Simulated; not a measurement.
**WSi₂: geometry relaxation (part 2 of 2)**

WSi₂ (6 atoms in the cell); DFT PBE, scalar-relativistic, plane waves, PAW, no spin polarisation; cutoff 420 eV, 6×6×6 k-mesh, Gaussian smearing of 0.1 eV. The structure was made by a generator; it need not be a known phase. It belongs to a series of runs on one base structure; here: random cell with space group I4_1md (No. 109).

Geometry of the input (Å; fractional positions):
```
-3.3018  3.3018  2.2658
3.3018  -3.3018  2.2658
3.3018  3.3018  -2.2658
Si 0.6377  0.8211  0.1834
Si 0.6377  0.4544  0.8166
Si 0.5711  0.8877  0.6834
Si 0.2044  0.8877  0.3166
W  0.1581  0.1581  0.0000
W  0.9081  0.4081  0.5000
```

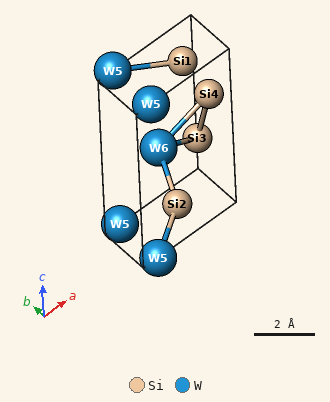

The geometry at step 2 of the log (ball-and-stick view of the reduced cell, seen slightly off an axis; atoms are numbered from 1 in the order of the input).

**Log, continued**
```
SCF iter   1: F=—  HF=-23310.040872 eV  |F-HF|=—  |Δ(HF+E_count)|=         —  Δρ=3.02e-5  dr2=2.08e-8  ethr=3.74e-7  ⟨swp⟩=3.1  Hψ=6037  notcnv=0
eigensolver tolerance schedule: the retry pair's looser diagonalisation over-reported the residual by 7919.24 of it (diagonalisation noise at 21.56 of the residual, at the tolerance the schedule requests for it); recorded, not acted on — ethr = c·dr2/N_el stays at c = 1.0e-1
preconditioner: auto → Kerker (q_TF=auto, 2.383 Å⁻¹)  [metal: Δε(μ)=0.053 eV  Ē_g=6.235 eV  σ=0.100 eV  W_gap=0.29  n_scr=16 (ndim 8)  ℏωp=19.7 eV  f_vac=0.000  D(μ)=1.67/eV (n_scr^D=12)]
SCF iter   2: F=—  HF=-23310.040857 eV  |F-HF|=—  |Δ(HF+E_count)|=   1.55e-5  Δρ=1.53e-5  dr2=5.56e-9  ethr=4.72e-11  ⟨swp⟩=3.9  Hψ=1993  notcnv=0
iter 3 did not close the SCF: its close was put off for the readings that it lacked (scf_convergence_deferred on its scf_iter line)
SCF iter   3: F=-23310.040857 eV  HF=-23310.040857 eV  |F-HF|=6.15e-10  |Δ(HF+E_count)|=   8.87e-7  Δρ=4.99e-7  dr2=3.69e-11  ethr=1.26e-11  ⟨swp⟩=1.0  Hψ=840  notcnv=0
iter 4 did not close the SCF: its close was put off for the readings that it lacked (scf_convergence_deferred on its scf_iter line)
SCF iter   4: F=-23310.040857 eV  HF=-23310.040857 eV  |F-HF|=7.28e-12  |Δ(HF+E_count)|=  6.33e-10  Δρ=1.38e-7  dr2=7.91e-12  ethr=1.00e-12  ⟨swp⟩=1.0  Hψ=840  notcnv=0
iter 5 did not close the SCF: its close was put off for the readings that it lacked (scf_convergence_deferred on its scf_iter line)
SCF iter   5: F=-23310.040857 eV  HF=-23310.040857 eV  |F-HF|=3.64e-12  |Δ(HF+E_count)|=  1.09e-11  Δρ=3.17e-8  dr2=6.65e-13  ethr=1.00e-12  ⟨swp⟩=1.0  Hψ=840  notcnv=0
iter 6 did not close the SCF: its close was put off for the readings that it lacked (scf_convergence_deferred on its scf_iter line)
SCF iter   6: F=-23310.040857 eV  HF=-23310.040857 eV  |F-HF|=3.64e-12  |Δ(HF+E_count)|=  7.28e-12  Δρ=4.06e-9  dr2=2.09e-14  ethr=1.00e-12  ⟨swp⟩=1.0  Hψ=840  notcnv=0
SCF iter   7: F=-23310.040857 eV  HF=-23310.040857 eV  |F-HF|=7.28e-12  |Δ(HF+E_count)|=  7.28e-12  Δρ=2.18e-9  dr2=2.53e-15  ethr=1.00e-12  ⟨swp⟩=1.1  Hψ=1836  notcnv=0
SCF 4 converged in 7 iterations: F = -23310.040857 eV  dr2 = 2.53e-15
relax step   4: F+E_penalty+E_count = -23310.04085748 eV  Δ(F+E_penalty+E_count) = -5.719e-5 eV  max|allowed force component| = 4.614e-3 eV/Å  Δτ_max = 0.0000 Å  P = -0.043 GPa  Ω = 98.990 Å³  stress off target by 5.72e-2 GPa  SCF on the basis re-selected at this cell (its energy is not comparable with the rows above)  (7 SCF iters)
basis re-selected at this cell: Δ(F+E_penalty+E_count) = -5.719e-5 eV, ΔP = +0.000 GPa vs the last step (what re-selecting the basis moved, of the pressure what is left beyond the Pulay correction that the steps carried, after the strain that the cell walked since its last selection, with what the two solves' SCF thresholds leave and, on support functions, any second-order correction that the steps lacked; it is no measure of the basis error at this ecutwfc). This SCF's stress stands 5.72e-2 GPa from its target on what of the cell is left free (relax.cell.stress_tol is 4.00e-1 GPa) and its largest allowed force component is 4.61e-3 eV/Å (relax.f_tol is 4.00e-2 eV/Å): within both
SCF converged after 7 iterations
Free energy (F): -23310.040857 eV
Harris-Foulkes:  -23310.040857 eV  (|F-HF|=7.28e-12)
Internal energy: -23310.032515 eV  (E = F + TS)
E sigma→0 (E₀):  -23310.036686 eV
Entropy (-TS):   -0.008342 eV (-1.390 meV/atom)
Fermi energy:    13.065528 eV
--- Per-component energies (eV) ---
  E_band       = -312.746304
  E_kinetic    = 1067.507161
  E_local      = -2261.984779  (includes V_loc(G=0)·N_el)
  E_nonlocal   = 106.291999
  E_hartree    = 851.452775
  E_xc         = -756.513249
  E_vxc        = -667.068280  (∫ρ·V_xc dr)
  E_paw        = -19176.082526  (= ΣΔE_a)
  E_vpaw       = -260.397875  (= ΣTr[D̂ρ^β])
  E_aug_tail   = -0.000080  (compensation charges beyond the density's cutoff)
  E_ewald      = -3140.703816
  E_smearing   = -0.008342  (= −TS)
  E_closure    = -0.000000  (closes the sum)
  Σ components = -23310.040857   (vs F -23310.040857, Δ=0.00e0)
--- Forces (eV/Å), atoms counted from 1 ---
  atom   1  Si     0.00133791     0.00000000    -0.00230723
  atom   2  Si    -0.00133791     0.00000000    -0.00230723
  atom   3  Si     0.00000000     0.00133791    -0.00230723
  atom   4  Si     0.00000000    -0.00133791    -0.00230723
  atom   5  W      0.00000000     0.00000000     0.00461444
  atom   6  W      0.00000000    -0.00000000     0.00461444
  max |Σ_I F_I| component: 5.67e-8 eV/Å
--- Stress (GPa, compression-positive) ---
       -0.035783      -0.000000       0.000000
       -0.000000      -0.035783       0.000000
        0.000000      -0.000000      -0.057159
  P = ⅓ Tr σ = -0.0429 GPa (-0.429 kbar)
--- Band table (eV; the first three rows and the last of 30) ---
  k-point 0: bands = ["-60.8948", "-60.8907", "-25.2252", "-25.2221", "-25.2221", "-25.2209", "-25.1572", "-25.1572", "0.0287", "4.2535", "6.0984", "6.0984", "7.6306", "8.8166", "8.8489", "8.8489", "9.0082", "10.8236", "11.0615", "11.3495", "11.3495", "12.8297", "12.8297", "13.6219", "13.9125", "15.3715", "15.7090", "15.9584"]
  k-point 1: bands = ["-60.8945", "-60.8910", "-25.2282", "-25.2266", "-25.2177", "-25.2111", "-25.1614", "-25.1602", "0.2059", "3.6471", "6.1755", "6.2777", "8.1862", "8.1995", "8.3408", "9.4846", "9.5581", "10.5811", "10.7883", "11.1497", "11.4381", "12.7456", "13.0845", "13.8983", "14.2534", "14.9290", "15.5618", "16.2707"]
  k-point 2: bands = ["-60.8938", "-60.8917", "-25.2311", "-25.2289", "-25.2070", "-25.1988", "-25.1721", "-25.1683", "0.7228", "2.5633", "6.3902", "6.6201", "7.5736", "7.7528", "9.5063", "9.7348", "9.8008", "10.3932", "10.5607", "11.1394", "11.3185", "12.7719", "13.6182", "14.0007", "14.3366", "14.9468", "15.5118", "16.2565"]
  k-point 29: bands = ["-60.8928", "-60.8928", "-25.2294", "-25.2294", "-25.2233", "-25.2233", "-25.1511", "-25.1511", "2.0796", "2.0796", "4.5582", "4.5582", "8.7933", "8.7933", "9.9077", "9.9077", "10.8496", "10.8496", "10.9294", "10.9294", "12.1929", "12.1929", "14.1807", "14.1807", "14.4464", "14.4464", "14.5748", "14.5748"]
--- Relaxed structure (3 steps of the walk, 3 accepted, 1 SCFs on fresh bases) ---
  F+E_penalty+E_count = -23310.04085748 eV   max|allowed force component| = 4.614e-3 eV/Å   (the final SCF, on the basis selected at the relaxed cell)
  cell:  # Å, volume = 98.9896 Å³
    - [-3.306105431100764, 3.306105431100764, 2.264103126925238]
    - [3.306105431100764, -3.306105431100764, 2.264103126925238]
    - [3.306105431100764, 3.306105431100764, -2.264103126925238]
  atoms:
    - { symbol: Si, position: [0.6376535857795739, 0.8221214752264993, 0.18446788944692544] }
    - { symbol: Si, position: [0.6376535857795738, 0.4531856963326484, 0.8155321105530746] }
    - { symbol: Si, position: [0.5721214752264989, 0.8876535857795737, 0.6844678894469253] }
    - { symbol: Si, position: [0.2031856963326482, 0.8876535857795737, 0.31553211055307445] }
    - { symbol: W, position: [0.15829400949085248, 0.15829400949085248, -1.0945511054984058e-20] }
    - { symbol: W, position: [0.9082940094908523, 0.40829400949085237, 0.49999999999999994] }
```

**Trajectory as extended XYZ (Å, eV, eV/Å), 4 frames, from step=1 to step=4**
```
6
Lattice="-3.3018 3.3018 2.2658 3.3018 -3.3018 2.2658 3.3018 3.3018 -2.2658" Properties=species:S:1:pos:R:3:forces:R:3 step=1 energy=-23310.03912 pressure_GPa=0.09
Si    1.2110    0.0000    2.8900    0.1140   0.0000   0.0172
Si    2.0908    3.3018    0.6242   -0.1140   0.0000   0.0172
Si    3.3018    1.2110    1.7571    0.0000   0.1140   0.0172
Si    3.3018   -1.2110    1.7571    0.0000  -0.1140   0.0172
W     0.0000    0.0000    0.7165    0.0000   0.0000  -0.0343
W     0.0000    3.3018    1.8493    0.0000   0.0000  -0.0343
6
Lattice="-3.3031 3.3031 2.2645 3.3031 -3.3031 2.2645 3.3031 3.3031 -2.2645" Properties=species:S:1:pos:R:3:forces:R:3 step=2 energy=-23310.04048 pressure_GPa=0.14
Si    1.2156    0.0000    2.8884    0.0423   0.0000  -0.0038
Si    2.0875    3.3031    0.6239   -0.0423   0.0000  -0.0038
Si    3.3031    1.2156    1.7561    0.0000   0.0423  -0.0038
Si    3.3031   -1.2156    1.7561    0.0000  -0.0423  -0.0038
W     0.0000    0.0000    0.7160    0.0000   0.0000   0.0075
W     0.0000    3.3031    1.8482    0.0000   0.0000   0.0075
6
Lattice="-3.3061 3.3061 2.2641 3.3061 -3.3061 2.2641 3.3061 3.3061 -2.2641" Properties=species:S:1:pos:R:3:forces:R:3 step=3 energy=-23310.04080 pressure_GPa=-0.04
Si    1.2197    0.0000    2.8874    0.0013   0.0000  -0.0023
Si    2.0864    3.3061    0.6233   -0.0013   0.0000  -0.0023
Si    3.3061    1.2197    1.7554    0.0000   0.0013  -0.0023
Si    3.3061   -1.2197    1.7554    0.0000  -0.0013  -0.0023
W     0.0000    0.0000    0.7168    0.0000   0.0000   0.0046
W     0.0000    3.3061    1.8488    0.0000   0.0000   0.0046
6
Lattice="-3.3061 3.3061 2.2641 3.3061 -3.3061 2.2641 3.3061 3.3061 -2.2641" Properties=species:S:1:pos:R:3:forces:R:3 step=4 energy=-23310.04086 pressure_GPa=-0.04
Si    1.2197    0.0000    2.8874    0.0013   0.0000  -0.0023
Si    2.0864    3.3061    0.6233   -0.0013   0.0000  -0.0023
Si    3.3061    1.2197    1.7554    0.0000   0.0013  -0.0023
Si    3.3061   -1.2197    1.7554    0.0000  -0.0013  -0.0023
W     0.0000    0.0000    0.7168    0.0000   0.0000   0.0046
W     0.0000    3.3061    1.8488    0.0000   0.0000   0.0046
```

**Summary**

| quantity | value |
| --- | --- |
| outcome | converged |
| space group (tolerance 0.01 Å) | I4₁md (109) |
| electrons treated | 44 |
| free energy | −23310.0409 eV |
| Fermi energy | 13.066 eV |
| gap on the k-point mesh | none (metallic) |
| pressure | −0.04 GPa |
| final volume | 98.99 Å³ |
| largest force (length of the vector) at the end | 0.005 eV/Å |
| final cell | a = 5.195 Å, b = 5.195 Å, c = 5.195 Å, α = 100.95°, β = 100.95°, γ = 128.32° |
| hardware | 1 thread of Intel Xeon @ 2.50GHz (Skylake/Cascade Lake), 256 GiB of memory available, shared host |
| wall time | 58 s |
| peak memory | 0.42 GiB |

**Notes**

Spin–orbit coupling is left out, which matters for W.
